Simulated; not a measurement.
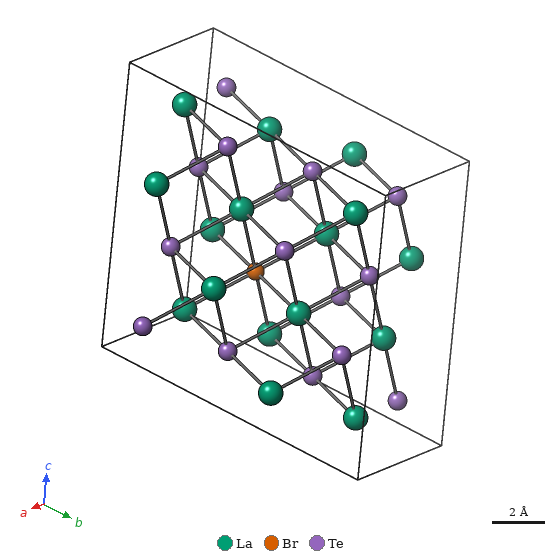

Crystal structure, ball-and-stick style, seen slightly off an axis. Lines trace the edges of the supercell. The host is LaTe, in a cell of 32 sites, and the cell is neutral.

Question: What defect is present?

Answer: Bromine on a tellurium site (a substitutional impurity). It is bonded to six La in an octahedral arrangement at about 3.2 Å.

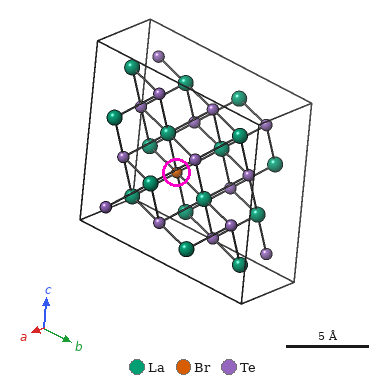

The same cell with a ring at the defect's site.

The atoms were relaxed in the host's cell with the program, DFT r2SCAN, scalar-relativistic, plane waves, PAW.

Cost: the r2SCAN relaxation behind this (32 atoms in its input) took 47 s of wall time on 8 threads of Arm Neoverse V1, with a peak memory of 5 GiB. The machine was shared, so the time is rough. The program was a development build.
